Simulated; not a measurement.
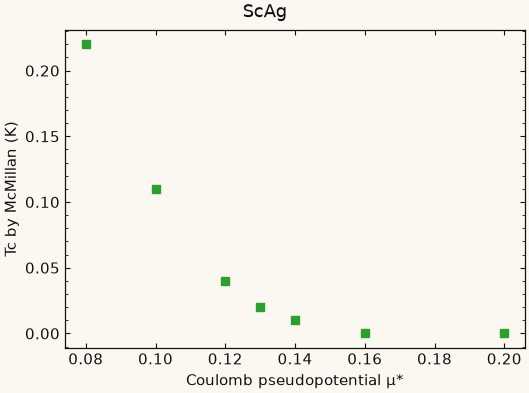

Plotted: Tc by McMillan against Coulomb pseudopotential μ* for ScAg, space group Pm-3m (No. 221) (cell built by us, not taken from a database).

Starting cell:
```yaml
crystal:
  lattice:
    - [3.43914, 0.00000, 0.00000]
    - [0.00000, 3.43914, 0.00000]
    - [0.00000, 0.00000, 3.43914]
  atoms:
    - { symbol: Sc, position: [0.00000, 0.00000, 0.00000] }
    - { symbol: Ag, position: [0.50000, 0.50000, 0.50000] }
```

How it was computed, with an electronic-structure code: plane-wave density functional theory, PAW datasets, Methfessel-Paxton smearing 0.2 eV: electron-phonon coupling from a displaced supercell and closed forms of the transition temperature against the Coulomb pseudopotential; spin fluctuations left out. Level: PBE, no spin polarisation.

- PAW set: soft_2
- wave cutoff: 420 eV
- k mesh: 10×10×10
- supercell: (2, 2, 2)
- fine mesh: 20×20×20

From this curve and the settings, what does the calculation give for the Tc by Allen–Dynes at the same points?

The Tc by Allen–Dynes falls from 0.23 K at Coulomb pseudopotential μ* 0.08 to 0.00 K at 0.20.

```json
{"Coulomb pseudopotential μ*": "0.08", "Tc by Allen–Dynes (K)": "0.23"}
{"Coulomb pseudopotential μ*": "0.10", "Tc by Allen–Dynes (K)": "0.11"}
{"Coulomb pseudopotential μ*": "0.12", "Tc by Allen–Dynes (K)": "0.04"}
{"Coulomb pseudopotential μ*": "0.13", "Tc by Allen–Dynes (K)": "0.02"}
{"Coulomb pseudopotential μ*": "0.14", "Tc by Allen–Dynes (K)": "0.01"}
{"Coulomb pseudopotential μ*": "0.16", "Tc by Allen–Dynes (K)": "0.00"}
{"Coulomb pseudopotential μ*": "0.20", "Tc by Allen–Dynes (K)": "0.00"}
```

Note: not converged in the fine mesh; small supercell, couplings not converged in it.

Run time: the PBE phonon run behind this took 43 s (wall time) on 8 threads of Intel Xeon Platinum 8259CL (Skylake/Cascade Lake), with a peak memory of 2.5 GiB. The command was `dft run input.yaml --threads 8 --pin off --max-ram 15360MiB --backend cpu --events-out ev --progress --plain --runs-dir out`. The host was shared, and the program was a development build.
